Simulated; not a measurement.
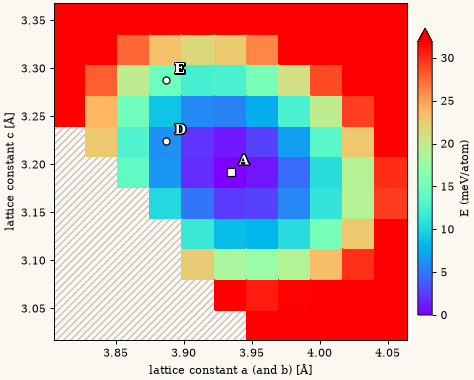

Pa (I4/mmm, No. 139; 1 atom in the cell). The energy is mapped over the lattice constants a and c of the conventional cell. The first coordinate is: lattice constant a (and b); the second: lattice constant c. Nothing is relaxed (symmetry fixes all fractional coordinates). Grid: 11 × 11 points. At 25 points there is no value. Energies: meV/atom, counted from the lowest grid point. Open f shells are treated without U or spin-orbit coupling. Theory: DFT PBE, scalar-relativistic, plane waves, PAW. Settings: cutoff 420 eV, k-mesh 18×18×18, gaussian smearing 0.15 eV, no spin polarisation.

In the figure: one coloured cell a grid point, one colour for all values above the top of the scale, hatched blanks where no value was computed, lettered points.

Question: Rank the lettered points by energy, lowest first.

Answer: A (0.0 meV/atom), D (6.1 meV/atom), E (14.7 meV/atom).

A run of the calculation behind this took 3.4 min on 2 threads of Intel Xeon Platinum 8488C (Sapphire Rapids). Launch command: `dft run input.yaml --threads 2 --pin off --max-ram 5120MiB --backend cpu --events-out ev --progress --plain --runs-dir out`. The host was shared, and the program was a development build.
